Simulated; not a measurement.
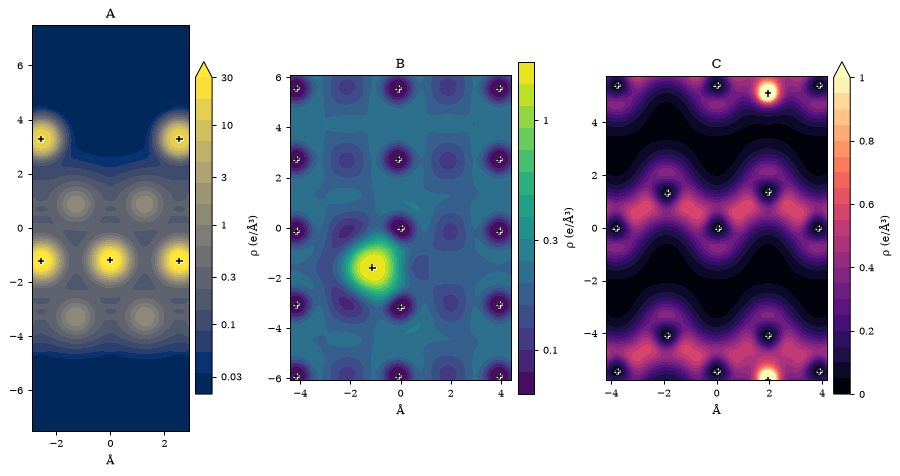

The valence electron density of 3 systems, each on a plane through atoms (crosses mark nuclei in the plane).

All numbers below come from DFT PBE, scalar-relativistic, plane waves, PAW.

System 1: NaCu$_{12}$ (slab), the (110) plane of the calculation cell, a cut from vacuum to vacuum. Computed without spin polarisation.

```cif
data_structure
_symmetry_space_group_name_H-M 'P 1'
_symmetry_Int_Tables_number 1
_cell_length_a 5.1053
_cell_length_b 5.1053
_cell_length_c 17.1685
_cell_angle_alpha 90.000
_cell_angle_beta 90.000
_cell_angle_gamma 60.000
_cell_volume 387.53
loop_
_atom_site_label
_atom_site_type_symbol
_atom_site_fract_x
_atom_site_fract_y
_atom_site_fract_z
_atom_site_occupancy
Cu1 Cu 0.16667 0.16667 0.05825 1
Cu2 Cu 0.66667 0.16667 0.05825 1
Cu3 Cu 0.16667 0.66667 0.05825 1
Cu4 Cu 0.66667 0.66667 0.05825 1
Cu5 Cu 0.83194 0.33403 0.18019 1
Cu6 Cu 0.33403 0.33403 0.18019 1
Cu7 Cu 0.83333 0.83333 0.17904 1
Cu8 Cu 0.33403 0.83194 0.18019 1
Cu9 Cu 0.00095 0.00095 0.30071 1
Cu10 Cu 0.49810 0.00095 0.30071 1
Cu11 Cu 0.00095 0.49810 0.30071 1
Cu12 Cu 0.50000 0.50000 0.30704 1
Na1 Na 0.83333 0.83333 0.44143 1
```

System 2: Al$_{32}$C (cell with a defect), the (011) plane of the calculation cell. 

System 3: Si$_{16}$H (cell with a defect), the (011̄) plane of the calculation cell. The program warned that a starting moment wasn't kept; spin-polarised, but the moments vanished.

```xyz
17
Lattice="0.0000 5.4300 5.4300 5.4300 0.0000 5.4300 5.4300 5.4300 0.0000" Properties=species:S:1:pos:R:3 pbc="T T T"
Si    5.4082   10.7993    5.4537
Si    1.3506    1.3155    1.3988
Si    2.6943    2.6863    0.0277
Si    4.0556    4.0281    1.4029
Si    8.1241    5.3737    2.7704
Si    4.0551    1.3191    4.1122
Si    5.4124    8.0894    8.1738
Si    6.7451    4.0301    4.1141
Si    5.4087    8.1209    2.7748
Si    1.3540    4.0304    4.1140
Si    2.7134    5.3898    2.7545
Si    4.0559    6.7417    4.1157
Si    8.1420    8.1004    5.4737
Si    4.0552    4.0319    6.8251
Si    5.4124    5.4007    5.4847
Si    6.7876    6.7450    6.8294
H    10.5072    6.7524    6.8180
```

Question: Match each panel to its system.

Answer: Panel A is system 1, NaCu$_{12}$: the plane holds Cu and Na. Cu–Cu (2.55 Å): ρ at the midpoint is about 0.27 e/Å³. Panel B is system 2, Al$_{32}$C: the plane holds Al and C. Al–C (1.94 Å): ρ at the midpoint is about 0.63 e/Å³. Panel C is system 3, Si$_{16}$H: the plane holds Si and H. Si–H (1.70 Å): ρ at the midpoint is about 0.51 e/Å³.

Run times: 3 timed runs behind this (PBE relaxation; inputs of 13 to 33 atoms) needed 24 to 51 s of wall time each, on 2 to 4 threads of AMD EPYC 9R14 (Zen 4) or Intel Xeon Platinum 8488C (Sapphire Rapids). Launch command of the longest: `dft run input.yaml --threads 2 --pin off --max-ram 5120MiB --backend cpu --events-out ev --progress --plain --runs-dir out`. The hosts were shared with other jobs. The program was a development build.
